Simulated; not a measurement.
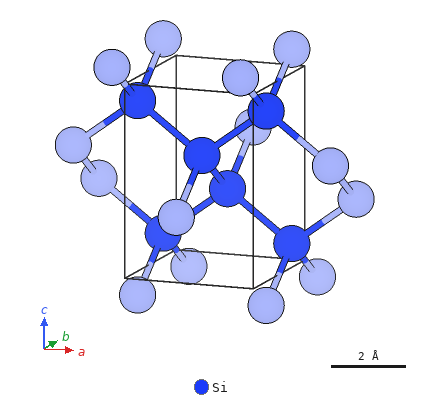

The crystal in a ball-and-stick representation, seen slightly off an axis. The frame is the conventional unit cell; atoms at its boundary are shown with their periodic copies. Every bond is drawn to its end, so some atoms lie outside the box, in fainter colours.

Si, space group Imma (No. 74), a = 3.767 Å, b = 3.933 Å, c = 5.444 Å, α = 90.00°, β = 90.00°, γ = 90.00°. Source of the structure: a structure type filled with this element by a generator (whether the element takes this form wasn't checked). The cell was then strained or its atoms displaced on purpose. A calculation with the program used it as input.

This one geometry was computed with an electronic-structure code (DFT, plane waves, PAW) at three levels of theory: PBE, HSE06 and r2SCAN. It was relaxed with r2SCAN and then strained.

**Which level gives the highest pressure at this volume, and what does that say about its equilibrium volume?**

Highest: PBE (1.4 GPa), which points to the largest equilibrium volume. Lowest, with the smallest volume: HSE06 (-0.1 GPa) and r2SCAN (0.1 GPa). Levels within 0.5 GPa of each other can't be told apart.

**How does the band gap change with the level of theory?**

PBE: a gap of 0.21 eV, indirect; r2SCAN: a gap of 0.38 eV, indirect; HSE06: a gap of 0.76 eV, indirect.

**Collect the results in a table.**

| level | cutoff (eV) | k-mesh of the run's cell | gap (eV) | pressure (GPa) |
| --- | --- | --- | --- | --- |
| PBE | 420 | 8×8×8 | 0.21 | 1.4 |
| HSE06 | 420 | 6×6×6 | 0.76 | -0.1 |
| r2SCAN | 500 | 8×8×8 | 0.38 | 0.1 |

Gaps are taken on the k-mesh, the band path or extra points of each run.

Wall time of the runs with 2 atoms in the input: PBE single point, 0.81 s; r2SCAN single point, 1.6 s; HSE06 single point, 20 s. They ran on 4 threads (processor not recorded). Each time covers all that its run computed. The program was a development build.
